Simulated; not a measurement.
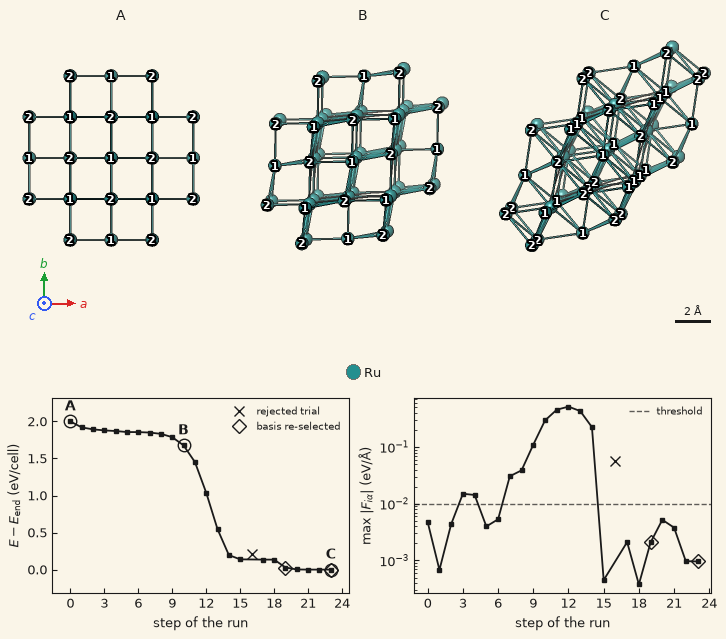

Frames of a relaxation of crystalline Ru (a generated structure, set up in I4_1/amd), marked on the history of the run. Style: ball-and-stick. Shown: the conventional cell (2 times the calculation's cell), along the c axis. Lengths and directions refer to the drawn axes.

Phase: beta-Sn type.

These are results of DFT, r2SCAN, plane waves (500 eV) with PAW, scalar-relativistic, not measurements. (plane-wave cutoff 500 eV; k-point mesh 14 × 14 × 10; occupations fermi dirac; smearing width 0.05 eV; collinear spin; cell and atoms relaxed; force threshold 0.01 eV/Å; at most 60 steps)

Question: Describe the path.

Answer: The largest moves relative to the cell, 0.19 Å, are those of Ru1 and Ru2. Ru2 goes along [−1 1 0]. The drawn cell changes as follows: a = b 4.707 → 5.047 Å (+7.2 %), c 2.570 → 2.704 Å (+5.2 %), α 90.0° → 105.5°, β 90.0° → 105.5°, γ 90.0° → 55.3°; the volume changes by −5.2 %. Among the contacts that change: Ru1–Ru1 3.568 → 2.704 Å, Ru1–Ru2 3.042 → 2.642 Å, Ru1–Ru2 (another image) 2.439 → 2.641 Å, Ru1–Ru1 (another image) 2.570 → 2.704 Å. New near contacts form: Ru1–Ru1 (3.57 → 2.70 Å), Ru2–Ru2 (3.57 → 2.70 Å). Bond angles that change, for instance: Ru2–Ru1–Ru2 94.0° → 145.6°, Ru2–Ru1–Ru2 94.0° → 61.6°, Ru1–Ru1–Ru2 74.7° → 59.2°. The space group (tolerance 0.01 Å) goes from I4_1/amd (No. 141) to P6_3/mmc (No. 194). The energy falls by 2.000 eV per cell of the calculation in 20 accepted moves (23 points after the start). Largest force component: 0.0047 eV/Å at the start, 0.00096 eV/Å at the end. The pressure goes from 17.01 to 0.01 GPa. The line search rejected the trial step at point 16 of the run, counted from 0. At 2 points the geometry stayed and the basis and grid were re-selected for the new cell (energy shift of 0.106 eV per cell of the calculation at most each time). The program noted that the starting moments weren't kept. The run took of the order of 28 core-minutes on a shared host. Energy changes below include the shifts from bases selected anew. From step 0 to 10: Ru atoms move most (0.09 Å), volume +4.9 %, energy −0.323 eV per cell of the calculation. From step 10 to 23: Ru atoms move most (0.12 Å), volume −9.6 %, energy −1.677 eV per cell of the calculation.

```tsv
step	E − E(0), meV/atom	largest force component, eV/Å	pressure, GPa	volume, Å³/atom	note
0	0.00	0.0047	17.01	14.233	
1	-40.10	0.0007	-7.55	15.592	
2	-53.29	0.0044	-1.65	15.193	
3	-60.37	0.0150	-0.82	15.156	
4	-64.59	0.0143	5.50	14.948	
5	-71.45	0.0040	0.07	15.186	
6	-71.84	0.0053	-0.01	15.201	
7	-74.94	0.0306	-0.52	15.266	
8	-83.70	0.0388	-0.85	15.233	
9	-106.12	0.1102	-1.24	15.126	
10	-161.59	0.2944	-1.74	14.935	
11	-273.81	0.4552	-2.09	14.654	
12	-481.21	0.5157	-2.65	14.279	
13	-727.28	0.4312	-0.79	13.784	
14	-901.72	0.2244	4.91	13.273	
15	-930.62	0.0005	-2.50	13.396	
16	-894.43	0.0568	2.40	13.308	rejected
17	-932.29	0.0021	0.41	13.319	
18	-932.44	0.0004	-0.01	13.324	
19	-985.59	0.0021	5.02	13.324	same geometry, new basis
20	-998.80	0.0052	1.49	13.441	
21	-999.78	0.0038	0.11	13.492	
22	-999.79	0.0010	0.00	13.496	
23	-999.91	0.0010	0.01	13.496	same geometry, new basis
```
